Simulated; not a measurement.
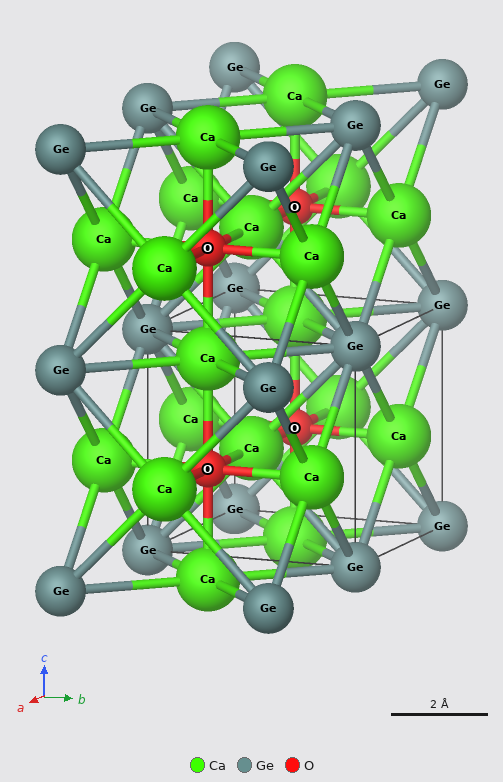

*The input geometry (ball-and-stick view of the cell of the calculation, repeated 2 × 1 × 2, seen slightly off an axis). An atom can appear more than once, as a periodic image.*

# Density-of-states calculation of Ca₃GeO

The run: density-of-states calculation of Ca₃GeO (Pm-3m, 5 atoms in the cell). Method and program: DFT HSE06 form with exact-exchange fraction 0.5, scalar-relativistic, plane waves, PAW, no spin polarisation.

What the program printed:
```
Warning: output.stress: scf.convergence.dr2_threshold = 1e-7 eV (the SCF's general default) is looser than the 5e-10 eV advised for a printed stress (1e-10 eV for each atom of the cell: 5). What an SCF threshold leaves in a stress goes as its square root, and in the free energy as the threshold itself, and one threshold admits the most on a small cell: of the crystals measured, under no hybrid functional and no lock of the moments, on runs that ended without the residual-converged pass, on stresses that held no estimate of that error, the worst erred by over 100 MPa in a component at 1e-7 eV an atom and by under 5 at 1e-10. Set scf.convergence.dr2_threshold to 5e-10 eV or tighter. The threshold is an SCF's pass mark: one that does not reach it within its budget of iterations ends unconverged, or closes short of it on a stop that the run arms, and scf.convergence.dr2_threshold's page says what that costs each kind of run
Warning: output.stress: scf.exx.energy_threshold = 1e-6 eV is looser than the 5e-8 eV advised for a stress under a hybrid functional (1e-8 eV for each atom of the cell: 5). Every SCF of the exchange loop can meet its threshold on dr2 while the loop round them stops early: no threshold on dr2 bounds what that leaves in the stress. Set scf.exx.energy_threshold to 5e-8 eV or tighter. The threshold is the loop's pass mark: a loop that does not reach it within its budget of cycles ends unconverged, and scf.exx.energy_threshold's page has the law
scf.n_extra_bands = 13 over 25 filled bands (N_el = 50.0): the run solves 38 bands
Engine: dft, aarch64-unknown-linux-gnu
Pseudopotentials: kind: paw
Pseudopotential: Ca, paw, valence charge 10, recommended cutoff 420 eV (normal), Ca.paw
Pseudopotential: Ge, paw, valence charge 14, recommended cutoff 420 eV (normal), Ge.paw
Pseudopotential: O, paw, valence charge 6, recommended cutoff 420 eV (normal), O.paw
Functional definition: unnamed
  parameter a_1 = 0.5
  parameter omega_1 = 0.20787/angstrom
  exchange = pbe_x + (-a_1)*pbe_x_sr(omega_1) + a_1*exact_x_sr(omega_1)
  correlation = pbe_c
Crystal: 5 atoms, lattice volume = 105.690 Å³
Basis set: ecut = 420 eV, 2103 PW (Γ), exchange–correlation on 64×64×64 points (8 copies of the dense FFT grid, shifted against one another)
Bands: 38, of which v1, the nominal top of the filled ones, is band 25 counted from 1 (24 counted from 0)
Symmetry: 48 space group operations
Space group: Pm-3m (ITA 221), of the structure as read, at distance tolerance 4.7e-5 Å
k-points: 10 of 64
Non-local potential: Ca, projectors of the file, l = 0: 3, l = 1: 2, l = 2: 2
Non-local potential: Ge, projectors of the file, l = 0: 2, l = 1: 2, l = 2: 3, l = 3: 1
Non-local potential: O, projectors of the file, l = 0: 2, l = 1: 2, l = 2: 1
PAW form: soft (Blöchl's): semilocal exchange-correlation on the pseudo side does not see the compensation charge
PAW frozen core: Ca, regenerated for the run's functional, and the local potential with it (the file was generated under x = pbe(κ = 0.804, μ = 0.2195149727645171), c = pbe(β = 0.06672455060314922))
PAW frozen core: Ge, regenerated for the run's functional, and the local potential with it (the file was generated under x = pbe(κ = 0.804, μ = 0.2195149727645171), c = pbe(β = 0.06672455060314922))
PAW frozen core: O, regenerated for the run's functional, and the local potential with it (the file was generated under x = pbe(κ = 0.804, μ = 0.2195149727645171), c = pbe(β = 0.06672455060314922))
PAW one-centre angular grid: Ca, 110 points (default); XC on 64 Gauss nodes
PAW one-centre angular grid: Ge, 590 points (default); XC on 64 Gauss nodes
PAW one-centre angular grid: O, 110 points (default); XC on 96 Gauss nodes
Initial density: superposition of atomic densities (neutral atoms: chi_scale 0, normalization atom), corrected by the library's trained network
Initial wavefunctions: pseudopotential atomic-orbital guess
Functional: x = pbe(κ = 0.804, μ = 0.2195149727645171), c = pbe(β = 0.06672455060314922), warm-up for x = pbe(κ = 0.804, μ = 0.2195149727645171) + 0.5 (exact − pbe) at short range (hse, ω = 0.20787 Å⁻¹), c = pbe(β = 0.06672455060314922)
SCF iter   1: F=—  HF=-10318.300409 eV  |F-HF|=—  |Δ(HF+E_count)|=         —  Δρ=1.33e-3  dr2=2.48e-3  ethr=1.77e-3  ⟨swp⟩=12.2  Hψ=2108  notcnv=0
preconditioner: auto → none  [insulator: Δε(μ)=0.448 eV  Ē_g=19.829 eV  σ=0.050 eV  W_gap=0.56  n_scr=26 (ndim 8)  ℏωp=24.0 eV  f_vac=0.000  D(μ)=1.69/eV (n_scr^D=6)]
SCF iter   2: F=—  HF=-10318.300746 eV  |F-HF|=—  |Δ(HF+E_count)|=   3.37e-4  Δρ=4.39e-4  dr2=2.48e-4  ethr=4.95e-6  ⟨swp⟩=4.6  Hψ=1081  notcnv=0  defer=1
iter 3 solved again at ethr=2.43e-8 eV; its pass at ethr=4.96e-7 eV (dr2=1.22e-5 eV) is discarded
SCF iter   3: F=—  HF=-10318.300796 eV  |F-HF|=—  |Δ(HF+E_count)|=   5.01e-5  Δρ=1.39e-4  dr2=1.24e-5  ethr=2.43e-8  ⟨swp⟩=3.9  Hψ=1447  notcnv=0  defer=1
SCF iter   4: F=—  HF=-10318.300807 eV  |F-HF|=—  |Δ(HF+E_count)|=   1.08e-5  Δρ=4.04e-5  dr2=1.17e-6  ethr=2.43e-8  ⟨swp⟩=3.1  Hψ=768  notcnv=0  defer=1
SCF iter   5: F=—  HF=-10318.300808 eV  |F-HF|=—  |Δ(HF+E_count)|=   3.93e-7  Δρ=1.07e-5  dr2=6.10e-8  ethr=2.35e-9  ⟨swp⟩=3.2  Hψ=740  notcnv=0  defer=1
SCF iter   6: F=—  HF=-10318.300808 eV  |F-HF|=—  |Δ(HF+E_count)|=   1.78e-7  Δρ=6.36e-6  dr2=4.55e-8  ethr=1.22e-10  ⟨swp⟩=5.0  Hψ=968  notcnv=0
SCF iter   7: F=—  HF=-10318.300808 eV  |F-HF|=—  |Δ(HF+E_count)|=   1.28e-8  Δρ=1.94e-6  dr2=4.62e-9  ethr=9.10e-11  ⟨swp⟩=3.1  Hψ=738  notcnv=0
SCF iter   8: F=-10318.300808 eV  HF=-10318.300808 eV  |F-HF|=5.46e-11  |Δ(HF+E_count)|=  7.02e-10  Δρ=2.86e-7  dr2=9.60e-11  ethr=9.23e-12  ⟨swp⟩=4.0  Hψ=720  notcnv=0
SCF 1 converged in 8 iterations: F = -10318.300808 eV  dr2 = 9.60e-11
  greatest PAW one-centre occupation: 0.998 electrons in one spin orbital (limit 2), on the Ge atom at site 3 (counted from 0), in its partial waves of l = 2
Initial density: handed on by an earlier stage of this run
Initial wavefunctions: those handed on with the density
Functional: x = pbe(κ = 0.804, μ = 0.2195149727645171) + 0.5 (exact − pbe) at short range (hse, ω = 0.20787 Å⁻¹), c = pbe(β = 0.06672455060314922)
Exchange kernel: α = 0.5000, screened, ω = 0.2079 Å⁻¹, Wigner–Seitz truncation, v(0) = 1044.0762 eV·Å³, q-mesh 4×4×4, nearest image of the exchange supercell L = 18.91 Å, pair-density grid 25×25×25, without the augmentation charges, whose exchange is taken in its separable form by FFT convolution over the k-point mesh (sized by the pseudopotential files, 32×32×32 at the most), smooth part of the exact exchange by density-matrix convolution
Frozen-core exchange: fock
iter 1 solved again at ethr=3.06e-4 eV; its pass at ethr=1.00e-1 eV (dr2=1.53e-1 eV) is discarded
SCF iter   1: F=—  HF=-10324.836527 eV  |F-HF|=—  |Δ(HF+E_count)|=         —  Δρ=1.41e-2  dr2=2.88e-1  ethr=3.06e-4  ⟨swp⟩=5.2  Hψ=2084  notcnv=0
eigensolver tolerance schedule calibrated: the retry pair's looser diagonalisation under-reported the residual by θ = 0.40 (0.16/decade); ethr = c·dr2/N_el runs at the constant in force after the calibration composes with the one it found (an armed cap, an earlier calibration), c = 4.0e-2
preconditioner: auto → none  [insulator: Δε(μ)=1.185 eV  Ē_g=10.693 eV  σ=0.050 eV  W_gap=1.00  n_scr=26 (ndim 8)  ℏωp=13.5 eV  f_vac=0.000  D(μ)=0.00/eV (n_scr^D=0)]
SCF iter   2: F=—  HF=-10324.836277 eV  |F-HF|=—  |Δ(HF+E_count)|=   2.49e-4  Δρ=7.01e-3  dr2=3.06e-2  ethr=2.04e-4  ⟨swp⟩=4.1  Hψ=1177  notcnv=0
SCF iter   3: F=—  HF=-10324.843040 eV  |F-HF|=—  |Δ(HF+E_count)|=   6.76e-3  Δρ=4.00e-3  dr2=1.11e-2  ethr=2.21e-5  ⟨swp⟩=4.0  Hψ=1159  notcnv=0
SCF iter   4: F=—  HF=-10324.839653 eV  |F-HF|=—  |Δ(HF+E_count)|=   3.39e-3  Δρ=2.06e-3  dr2=5.66e-3  ethr=8.37e-6  ⟨swp⟩=4.5  Hψ=1056  notcnv=0
SCF iter   5: F=—  HF=-10324.838438 eV  |F-HF|=—  |Δ(HF+E_count)|=   1.21e-3  Δρ=1.03e-3  dr2=2.00e-3  ethr=4.49e-6  ⟨swp⟩=3.9  Hψ=724  notcnv=0
SCF iter   6: F=—  HF=-10324.838001 eV  |F-HF|=—  |Δ(HF+E_count)|=   4.37e-4  Δρ=3.25e-4  dr2=1.82e-4  ethr=1.58e-6  ⟨swp⟩=3.9  Hψ=839  notcnv=0
SCF iter   7: F=-10324.838006 eV  HF=-10324.837964 eV  |F-HF|=4.28e-5  |Δ(HF+E_count)|=   3.74e-5  Δρ=6.92e-5  dr2=5.01e-6  ethr=1.45e-7  ⟨swp⟩=4.2  Hψ=910  notcnv=0
SCF 2 stopped early in 7 iterations: F = -10324.838006 eV  dr2 = 5.01e-6
hybrid outer 1: dexx = +1.793e-1 eV, tail = 6.19e-4 eV
Exchange kernel: α = 0.5000, screened, ω = 0.2079 Å⁻¹, Wigner–Seitz truncation, v(0) = 1044.0762 eV·Å³, q-mesh 4×4×4, nearest image of the exchange supercell L = 18.91 Å, pair-density grid 25×25×25, without the augmentation charges, whose exchange is taken in its separable form by FFT convolution over the k-point mesh (sized by the pseudopotential files, 32×32×32 at the most), smooth part of the exact exchange by density-matrix convolution
Frozen-core exchange: fock
SCF iter   1: F=—  HF=-10324.839648 eV  |F-HF|=—  |Δ(HF+E_count)|=         —  Δρ=2.16e-4  dr2=2.57e-5  ethr=6.19e-6  ⟨swp⟩=5.2  Hψ=981  notcnv=0
preconditioner: auto → none  [insulator: Δε(μ)=1.157 eV  Ē_g=10.385 eV  σ=0.050 eV  W_gap=1.00  n_scr=26 (ndim 8)  ℏωp=13.5 eV  f_vac=0.000  D(μ)=0.00/eV (n_scr^D=0)]
SCF iter   2: F=—  HF=-10324.839651 eV  |F-HF|=—  |Δ(HF+E_count)|=   3.39e-6  Δρ=8.41e-5  dr2=2.35e-6  ethr=4.77e-8  ⟨swp⟩=4.1  Hψ=856  notcnv=0
SCF iter   3: F=—  HF=-10324.839653 eV  |F-HF|=—  |Δ(HF+E_count)|=   1.72e-6  Δρ=4.28e-5  dr2=7.91e-7  ethr=4.10e-9  ⟨swp⟩=4.4  Hψ=976  notcnv=0
SCF iter   4: F=—  HF=-10324.839653 eV  |F-HF|=—  |Δ(HF+E_count)|=   3.53e-8  Δρ=2.23e-5  dr2=5.56e-7  ethr=1.49e-9  ⟨swp⟩=4.3  Hψ=915  notcnv=0
SCF iter   5: F=—  HF=-10324.839653 eV  |F-HF|=—  |Δ(HF+E_count)|=   2.17e-7  Δρ=4.91e-6  dr2=4.35e-8  ethr=1.00e-9  ⟨swp⟩=3.9  Hψ=753  notcnv=0  defer=2
SCF iter   6: F=—  HF=-10324.839653 eV  |F-HF|=—  |Δ(HF+E_count)|=   1.69e-8  Δρ=3.09e-6  dr2=1.33e-8  ethr=8.10e-11  ⟨swp⟩=4.6  Hψ=1038  notcnv=0  defer=2
SCF iter   7: F=-10324.839653 eV  HF=-10324.839653 eV  |F-HF|=1.02e-9  |Δ(HF+E_count)|=   4.91e-9  Δρ=7.08e-7  dr2=1.08e-9  ethr=2.41e-11  ⟨swp⟩=4.8  Hψ=822  notcnv=0  defer=3
SCF 3 converged in 7 iterations: F = -10324.839653 eV  dr2 = 1.08e-9
  Residual-converged pass: ⟨swp⟩=2.1  Hψ=629  notcnv=0  max |occ|·‖R‖ = 2.4e-6 eV (tolerance 2.4e-6 eV)  dr2=1.04e-9  dr2_onsite=9.45e-11  max |Δocc| = 3.6e-67
hybrid outer 2: dexx = +1.542e-5 eV, tail = 5.48e-7 eV, Δε = 1.20e-2 eV (about 4.70e-4 eV left of the loop's levels)
Exchange kernel: α = 0.5000, screened, ω = 0.2079 Å⁻¹, Wigner–Seitz truncation, v(0) = 1044.0762 eV·Å³, q-mesh 4×4×4, nearest image of the exchange supercell L = 18.91 Å, pair-density grid 25×25×25, without the augmentation charges, whose exchange is taken in its separable form by FFT convolution over the k-point mesh (sized by the pseudopotential files, 32×32×32 at the most), smooth part of the exact exchange by density-matrix convolution
Frozen-core exchange: fock
SCF iter   1: F=—  HF=-10324.839654 eV  |F-HF|=—  |Δ(HF+E_count)|=         —  Δρ=9.38e-6  dr2=2.68e-8  ethr=5.48e-9  ⟨swp⟩=6.8  Hψ=1040  notcnv=0
preconditioner: auto → none  [insulator: Δε(μ)=1.155 eV  Ē_g=10.384 eV  σ=0.050 eV  W_gap=1.00  n_scr=26 (ndim 8)  ℏωp=13.5 eV  f_vac=0.000  D(μ)=0.00/eV (n_scr^D=0)]
SCF iter   2: F=-10324.839654 eV  HF=-10324.839654 eV  |F-HF|=3.68e-9  |Δ(HF+E_count)|=   2.47e-8  Δρ=4.78e-6  dr2=7.85e-9  ethr=4.74e-11  ⟨swp⟩=5.1  Hψ=962  notcnv=0  defer=2
SCF 4 converged in 2 iterations: F = -10324.839654 eV  dr2 = 7.85e-9
  Residual-converged pass: ⟨swp⟩=2.7  Hψ=641  notcnv=0  max |occ|·‖R‖ = 2.3e-6 eV (tolerance 2.4e-6 eV)  dr2=7.86e-9  dr2_onsite=2.38e-9  max |Δocc| = 1.1e-68
```

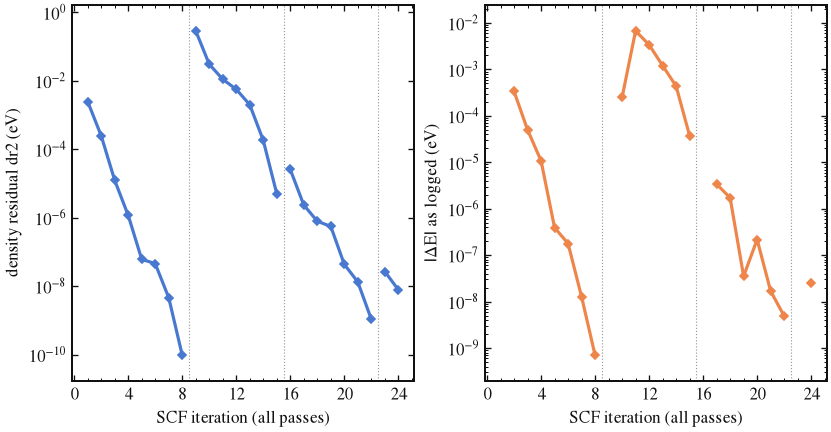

*Convergence of the self-consistent field: density residual dr2 and size of the energy change against the SCF iteration. The run starts with a semilocal functional; after that each stretch between dotted lines is one SCF of the hybrid functional between two exact rebuilds of the exchange operator by the outer loop. Early passes are stopped at a loose threshold.*

The passes take 8, 7, 7 and 2 iterations.

```
hybrid outer 3: dexx = +3.912e-8 eV, tail = 2.16e-8 eV, Δε = 4.55e-4 eV (about 9.85e-5 eV left of the loop's levels), ΔF = 3.58e-29 eV/Å (tail 2.33e-29)
hybrid SCF converged: 3 outer / 16 inner (+8 warm-up), last move |dexx| = 3.91e-8 eV, tail = 2.16e-8 eV
Stability not checked: this state was not tested for a lower state beside it, because the functional holds exact exchange (a hybrid, or Hartree-Fock), whose exchange loop this test does not read (fock_operator; see scf.lower_state_search)
Free energy (F): -10324.839654 eV
Frozen-core exchange: fock
Harris-Foulkes:  -10324.839654 eV  (|F-HF|=3.68e-9)
Internal energy: -10324.839654 eV  (E = F + TS)
E sigma→0 (E₀):  -10324.839654 eV
Fermi energy:    9.181020 eV
--- Per-component energies (eV) ---
  E_band       = -741.826136
  E_kinetic    = 1124.067130
  E_local      = -4810.200829  (includes V_loc(G=0)·N_el)
  E_nonlocal   = 654.307123
  E_hartree    = 1867.437026
  E_xc         = -338.702866
  E_vxc        = -397.606042  (∫ρ·V_xc dr)
  E_exx        = -319.460454  (= α·E_x^exact, valence–valence)
  E_paw        = -4666.852845  (= ΣΔE_a)
  E_vpaw       = -408.347790  (= ΣTr[D̂ρ^β])
  E_aug_tail   = 0.002690  (compensation charges beyond the density's cutoff)
  E_ewald      = -3833.715593
  E_core_change = -1.721036  (= ΣΔE_core)
  E_smearing   = -0.000000  (= −TS)
  E_closure    = -0.000001  (closes the sum)
  Σ components = -10324.839654   (vs F -10324.839654, Δ=0.00e0)
--- Forces (eV/Å), atoms counted from 1 ---
  atom   1  Ca     0.00000000     0.00000000     0.00000000
  atom   2  Ca     0.00000000    -0.00000000    -0.00000000
  atom   3  Ca     0.00000000     0.00000000    -0.00000000
  atom   4  Ge    -0.00000000     0.00000000     0.00000000
  atom   5  O      0.00000000    -0.00000000     0.00000000
  max |Σ_I F_I| component: 6.23e-29 eV/Å
--- Stress (GPa, compression-positive) ---
       -1.174550      -0.000000       0.000000
       -0.000000      -1.174550       0.000000
        0.000000       0.000000      -1.174550
  P = ⅓ Tr σ = -1.1745 GPa (-11.745 kbar)
--- Band table (eV; the first three rows and the last of 10) ---
  k-point 0: bands = ["-39.5385", "-39.4226", "-39.4226", "-20.9451", "-20.9451", "-20.9451", "-20.9449", "-20.9449", "-17.8676", "-17.8676", "-17.8676", "-17.5022", "-17.5022", "-17.5022", "-17.3781", "-17.3781", "-17.3781", "-15.1884", "-1.1978", "2.5030", "2.5030", "2.5030", "8.6030", "8.6030", "8.6030", "9.7582", "9.7582", "10.9920", "10.9920", "10.9920", "11.4878", "14.6577", "14.6577", "14.6577", "15.4475", "16.0508", "16.0508", "17.3725"]
  k-point 1: bands = ["-39.5235", "-39.4369", "-39.4224", "-20.9457", "-20.9457", "-20.9453", "-20.9451", "-20.9445", "-17.9621", "-17.8273", "-17.8273", "-17.5405", "-17.5176", "-17.5176", "-17.5076", "-17.4005", "-17.4005", "-14.8129", "-0.9260", "2.0041", "2.4478", "2.4478", "6.2485", "8.0814", "8.0814", "10.2794", "11.0394", "11.2894", "12.1103", "12.1103", "13.3133", "14.0276", "14.9456", "14.9456", "15.3063", "15.9203", "16.3531", "16.3669"]
  k-point 2: bands = ["-39.4996", "-39.4601", "-39.4222", "-20.9462", "-20.9462", "-20.9457", "-20.9451", "-20.9441", "-18.0833", "-17.7748", "-17.7748", "-17.6277", "-17.5497", "-17.5497", "-17.5129", "-17.4183", "-17.4183", "-14.4806", "-0.6253", "1.5992", "2.3933", "2.3933", "4.8893", "7.7315", "7.7315", "11.0283", "11.7551", "12.2908", "13.1171", "13.2736", "13.8790", "13.8790", "14.1769", "14.1769", "14.7256", "15.2902", "16.2387", "16.5873"]
  k-point 9: bands = ["-39.4588", "-39.4588", "-39.4588", "-20.9451", "-20.9451", "-20.9451", "-20.9438", "-20.9438", "-18.9965", "-17.7656", "-17.7656", "-17.7656", "-17.3700", "-17.3700", "-17.3604", "-17.3604", "-17.3604", "-13.5729", "-0.1313", "1.1315", "1.1315", "1.1315", "6.6516", "6.6516", "6.6516", "11.0685", "11.0685", "11.0685", "13.6704", "13.6704", "13.6704", "14.1157", "15.2601", "15.2601", "15.9007", "16.8859", "16.8859", "16.8859"]
--- Löwdin populations: 5 sites ---
  site symbol       q [e]
     0     Ca      8.4558
     1     Ca      8.4558
     2     Ca      8.4558
     3     Ge     16.3219
     4      O      7.4585
  spilling = 0.017044 (of n_electrons = 50.000000)
```

File populations.tsv:
```
# site	symbol	l	j	q
# orbitals = lowdin
# n_electrons = 50.000000
# spilling = 0.017044
0	Ca	0_3S	-	1.982485
0	Ca	0_4S	-	0.481468
0	Ca	1_3P	-	5.991848
1	Ca	0_3S	-	1.982485
1	Ca	0_4S	-	0.481468
1	Ca	1_3P	-	5.991848
2	Ca	0_3S	-	1.982485
2	Ca	0_4S	-	0.481468
2	Ca	1_3P	-	5.991848
3	Ge	0_4S	-	1.662124
3	Ge	1_4P	-	4.660846
3	Ge	2_3D	-	9.998907
4	O	0_2S	-	1.887776
4	O	1_2P	-	5.570728
```

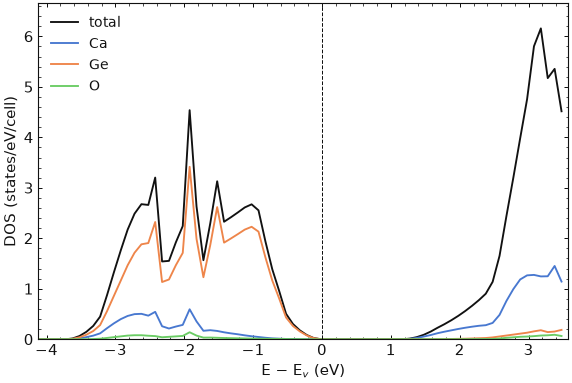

*Density of states (projected on Löwdin-orthogonalised atomic shells), with energies from the valence-band top.*

There is a gap of 1.16 eV on the k-point mesh.

This output came from the following input.

Input:
```yaml
crystal:
  lattice:
    - [4.7279979668, 0.0, 0.0]
    - [0.0, 4.7279979668, 0.0]
    - [0.0, 0.0, 4.7279979668]
  atoms:
    - { symbol: Ca, position: [0.0, 0.5, 0.5] }
    - { symbol: Ca, position: [0.5, 0.0, 0.5] }
    - { symbol: Ca, position: [0.5, 0.5, 0.0] }
    - { symbol: Ge, position: [0.0, 0.0, 0.0] }
    - { symbol: O, position: [0.5, 0.5, 0.5] }
basis:
  ecutwfc: 420
  ecutrho_ratio: 4
kpoints:
  mp_grid: { grid: [4, 4, 4] }
hamiltonian:
  xc: { preset: hse06, exx: { coeff: 0.5, omega: 0.20787 } }
scf:
  occupations: { method: gaussian, width: 0.05 }
  n_extra_bands: 13
output:
  forces: true
  stress: true
  eigenvalues: true
  populations: true
  dos: { projected: true, de: 0.02 }
```

Launched with:
```bash
dft run input.yaml --threads 4 --pin off --max-ram 8192MiB --backend cpu --events-out ev --progress --plain --runs-dir out
```

Results in brief:

- outcome: converged
- space group (tolerance 0.01 Å): Pm-3m (221)
- electrons treated: 50
- free energy: −10324.8397 eV
- Fermi energy: 9.181 eV
- gap on the k-point mesh: 1.16 eV
- pressure: −1.17 GPa
- largest force (length of the vector): under 0.001 eV/Å
- hardware: 4 threads of Arm Neoverse V1, 24 GiB of memory available, shared host
- wall time: 22 s (CPU time 79 s)
- peak memory: 1.7 GiB

Remarks:

Warnings of the run: the exchange loop's threshold is looser than advised for the stress; the SCF threshold is looser than advised for the printed stress.
